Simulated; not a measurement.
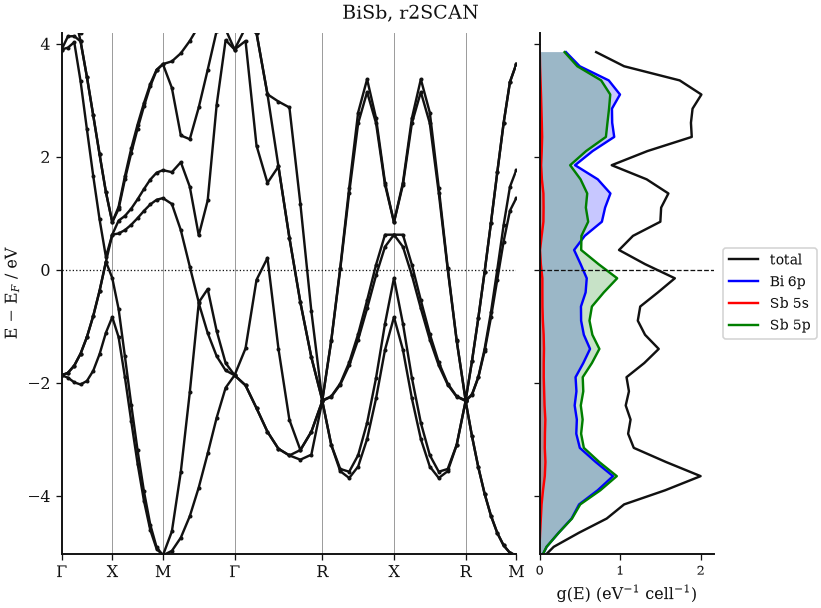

Band structure and density of states. Energies are counted from the Fermi level. The path runs straight from each named point to the next. The partial curves are projected on Löwdin-orthogonalised atomic shells.

What lattice type does the k path imply?

Answer. A simple cubic lattice: the path Γ–X–M–Γ–R–X–R–M runs through the special points of its Brillouin zone.

The input:

```
crystal:
  lattice:
    - [3.972138, 0.0, 0.0]
    - [0.0, 3.972138, 0.0]
    - [0.0, 0.0, 3.972138]
  atoms:
    - { symbol: Bi, position: [0.0, 0.0, 0.0] }
    - { symbol: Sb, position: [0.5, 0.5, 0.5] }
  symmetry: { tolerance: 0.0003 }
kpoints:
  mp_grid: { grid: [9, 9, 9], shift: [0, 0, 0] }
  band_path:
    path:
      - [0.0, 0.0, 0.0]
      - [0.0, 0.5, 0.0]
      - [0.5, 0.5, 0.0]
      - [0.0, 0.0, 0.0]
      - [0.5, 0.5, 0.5]
      - [0.0, 0.5, 0.0]
      - [0.5, 0.5, 0.5]
      - [0.5, 0.5, 0.0]
    npoints: 8
magnetization:
  spin_polarized: false
scf:
  occupations: { method: fermi_dirac }
  lower_state_search: "off"
  max_iter: 200
hamiltonian:
  pseudopotentials: { kind: paw }
  xc: r2scan
basis:
  ecutwfc: 500
  fft_grid_basis: typed
output:
  forces: true
  stress: true
  eigenvalues: true
  bader: true
  populations: true
  elf: true
  write_potential: true
  volumetric_format: npy
  dos:
    e_range: [-12, 8]
    de: 0.05
    projected: { site_lists: { Bi: [Bi], Sb: [Sb] } }
checkpoint:
  read: saved_state
```

Metal, semiconductor or insulator?

Answer. A metal: 5 bands cross the Fermi level along this path.

The structure was built from a prototype or by substitution, so it need not be a known phase. Spin-orbit coupling is left out, which matters for Bi.

Cost: the run behind this (2 atoms in its input) took 19 s (wall time) on one thread (processor not recorded). The program was a development build.
